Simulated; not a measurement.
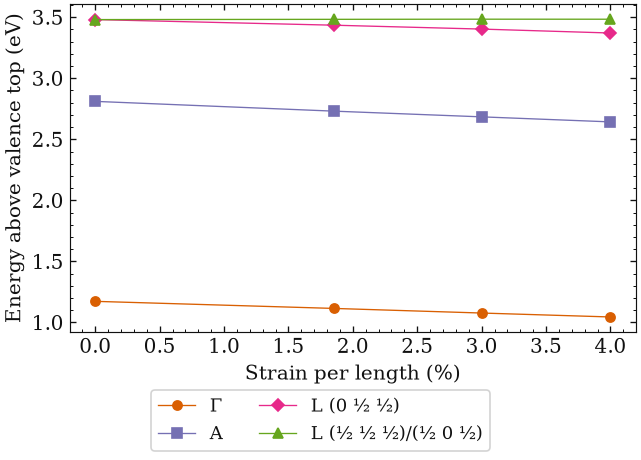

Lowest conduction level at each named k point, counted from the valence-band top at Γ.

System: wurtzite CdS, space group P6_3mc (No. 186), 4 atoms in the cell, relaxed with r2SCAN; unstrained, a = 4.165 Å, c = 6.766 Å (hexagonal axes). The cell is strained along x with the other two lengths held, and the atoms are relaxed again with r2SCAN. Points keep the names of the unstrained cell; those that the strain makes unlike carry their reduced coordinates. Computed with an electronic-structure code: PBE, built-in PAW set, no spin polarisation, no spin-orbit coupling, 12×12×4 k mesh, 420 eV cutoff, Fermi-Dirac smearing of 0.02 eV.

How does the strain split the L points of the conduction band?

Unstrained, the L points are equivalent. At +4 % the lowest conduction level is 3.37 eV at L (0 ½ ½) and 3.48 eV at L (½ ½ ½)/(½ 0 ½) above the valence top, a splitting of 0.11 eV, or 28 meV for each 1 % of strain on average.

Which of these conduction levels is lowest, and does that change?

The lowest is the one at Γ, over the whole range, so among these points the gap stays direct.

The values:
| strain | Γ (eV) | A (eV) | L (0 ½ ½) (eV) | L (½ ½ ½)/(½ 0 ½) (eV) |
| --- | --- | --- | --- | --- |
| 0 % | 1.17 | 2.81 | 3.48 | 3.48 |
| +1.85 % | 1.11 | 2.73 | 3.43 | 3.48 |
| +3 % | 1.08 | 2.68 | 3.40 | 3.48 |
| +4 % | 1.04 | 2.64 | 3.37 | 3.48 |

The strain splits the twofold valence top at Γ, and levels count from its highest part. LDA, GGA and most meta-GGA functionals understate gaps.

Timing: 4 timed runs behind this (PBE single point; inputs of 4 atoms) took 7.6 to 20 s of wall time each, on 2 to 4 threads of Arm Neoverse V2 or Intel Xeon at 2.5 GHz (Skylake/Cascade Lake), where recorded. Launch command of the longest: `dft run input.yaml --threads 4 --pin off --max-ram 4608MiB --backend cpu --events-out ev --progress --plain --runs-dir out`. Some hosts were shared, and the program was a development build.
